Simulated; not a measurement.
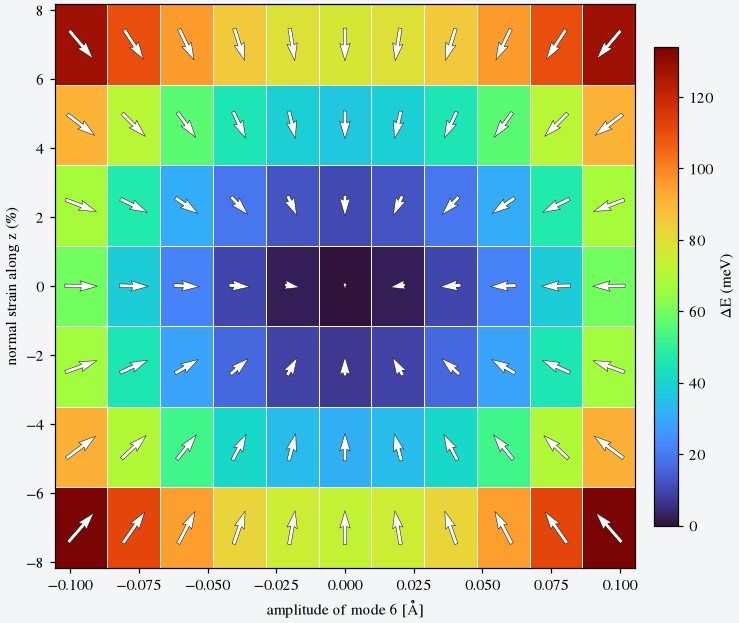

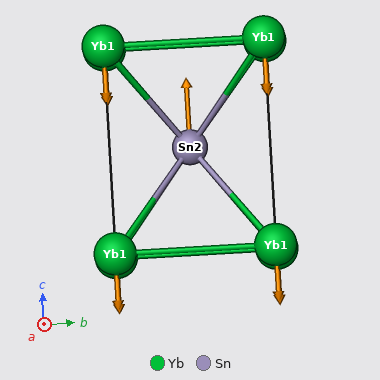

Energy landscape of YbSn (P4/mmm, No. 123; 2 atoms in the cell). The energy is mapped over a normal mode and a strain (zone-centre modes of the 2-atom cell of this scan) (x along [1 0 0], y along [0 1 0], z along [0 0 1] of the conventional cell). Coordinates scanned: (1) amplitude of mode 6 (133 cm⁻¹), largest displacement in the unstrained cell; (2) normal strain along z. Nothing is relaxed (the pattern is fixed in fractional coordinates). The scan uses an 11 × 7 grid; 42 points were computed and 35 follow by symmetry. Points are written as (first, second). All energies are given in meV per cell relative to the lowest grid point. Level of theory: DFT PBEsol, scalar-relativistic, plane waves, PAW. Settings: cutoff 420 eV, k-mesh 14×14×10 in the order of the run's cell vectors, gaussian smearing 0.15 eV, no spin polarisation.

The picture shows one coloured cell a grid point, arrows along the force (downhill), their lengths compressed. The second picture is the structure at the lowest point

> Summarise what can be read from the map.

The lowest grid point is at (0.000 Å, 0.00 %). It is the only kind of minimum in the scanned range. The highest grid point, (−0.096 Å, −7.00 %), lies 134 meV above the lowest.

Time for the 42 points that were run: 6.5 min on 2 threads of Intel(R) Xeon(R) CPU @ 2.60GHz (Ice Lake), on a shared host.
